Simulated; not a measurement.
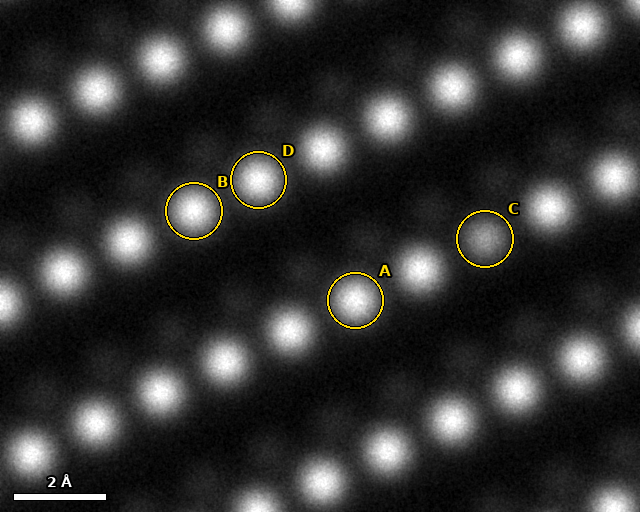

Dark-field STEM-like image of LuP (P-6m2, No. 187) along [201]. The image is simulated as a sum over atoms of Z^1.7, blurred by a 0.73 Å probe (no channelling). The probe carries 25 % of its weight in a tail 2.5 times as wide. The display is stretched by a gamma of 0.8; percentages refer to the linear signal. Shot noise was added.

The sample is 2 repeats (16.7 Å) thick. One point defect was put into the perfect crystal, without relaxing the atoms around it. Brightness is counted from the darkest point of the image. Host structure: the end point of a relaxation at fixed volume with the program, DFT PBEsol, scalar-relativistic, plane waves, PAW; the starting structure was generated, so it need not be a known form of this composition.

> Which ringed column holds the defect, and does it scatter more or less than its equals?

C; it scatters less. The column holds 2 atoms (Lu) through the sample, and one Lu site holds P (an antisite), so its peak drops to about 55 % of that of its equals.

The PBEsol fixed-volume relaxation behind this (2 atoms in its input) took 14 s (wall time) on 4 threads (processor not recorded). The program was a development build.
